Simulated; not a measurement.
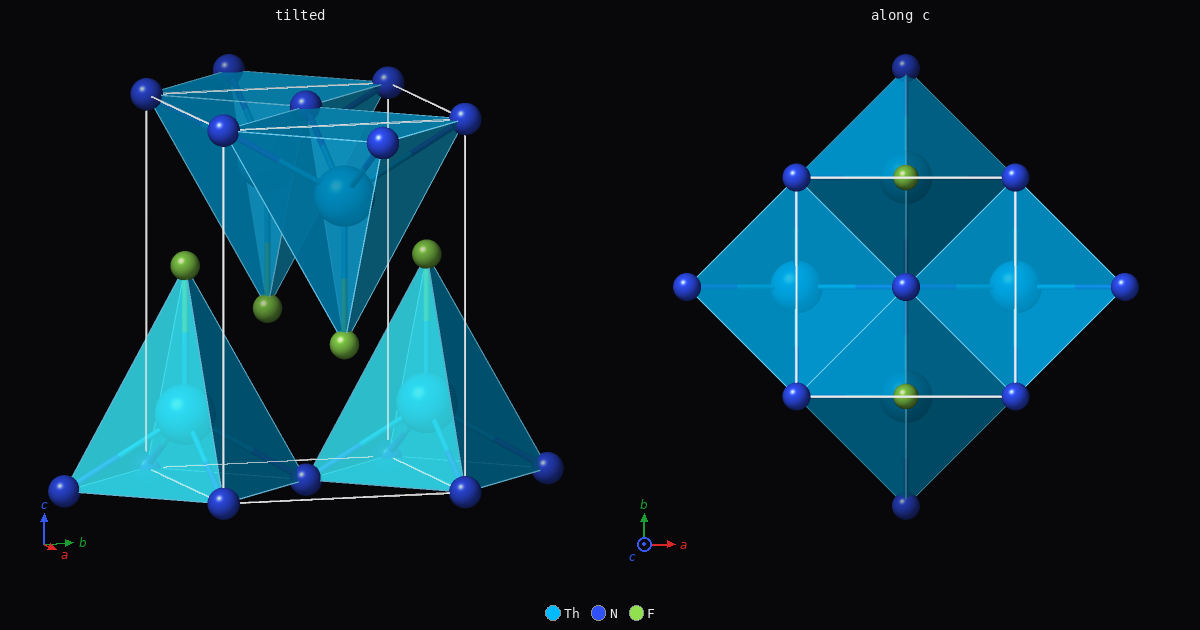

Polyhedral representation of a periodic structure, projected slightly off an axis and along the c axis. The lines enclose the conventional unit cell; boundary atoms appear with their images. A few atoms beyond the faces are included.

ThNF, PbFCl type, space group P4/nmm (No. 129), a = 4.066 Å, b = 4.066 Å, c = 6.052 Å, α = 90.00°, β = 90.00°, γ = 90.00°. Its origin is a structure type filled with these elements by a generator (whether the compound takes this form wasn't checked). Earlier steps of the study may have refined or changed the cell and positions. It was the input of a calculation with the program.

This one geometry was computed with an electronic-structure code (DFT, plane waves, PAW) at five levels of theory: PBE with spin-orbit coupling, r2SCAN, PBEsol, LDA and HSE06.

Which level gives the highest pressure at this volume, and what does that say about its equilibrium volume?

Answer. Highest: PBE with spin-orbit coupling (-0.3 GPa), which points to the largest equilibrium volume. Lowest, with the smallest volume: LDA (-7.4 GPa). Levels within 0.5 GPa of each other can't be told apart.

How does the band gap change with the level of theory?

Answer. LDA: a gap of 2.26 eV on the k-mesh; PBEsol: a gap of 2.39 eV on the k-mesh; PBE with spin-orbit coupling: a gap of 2.49 eV on the k-mesh; r2SCAN: a gap of 2.88 eV on the k-mesh; HSE06: a gap of 3.69 eV on the k-mesh.

Collect the results in a table.

Answer.
| level | cutoff (eV) | k-mesh of the run's cell | gap (eV) | pressure (GPa) |
| --- | --- | --- | --- | --- |
| PBE with spin-orbit coupling | 420 | 6×6×4 | 2.49 | -0.3 |
| r2SCAN | 500 | 6×6×4 | 2.88 | -1.4 |
| PBEsol | 420 | 6×6×4 | 2.39 | -4.3 |
| LDA | 420 | 6×6×4 | 2.26 | -7.4 |
| HSE06 | 420 | 4×4×4 | 3.69 | -2.5 |

Gaps are taken on the k-mesh, the band path or extra points of each run.

Wall times with 6 atoms in the input: LDA single point, 2 s; PBEsol single point, 2.7 s; r2SCAN single point, 5.2 s; PBE single point with spin-orbit coupling, 15 s; HSE06 single point, 44 s. They ran on 4 threads (processor not recorded). This isn't a like-for-like benchmark. The program was a development build.
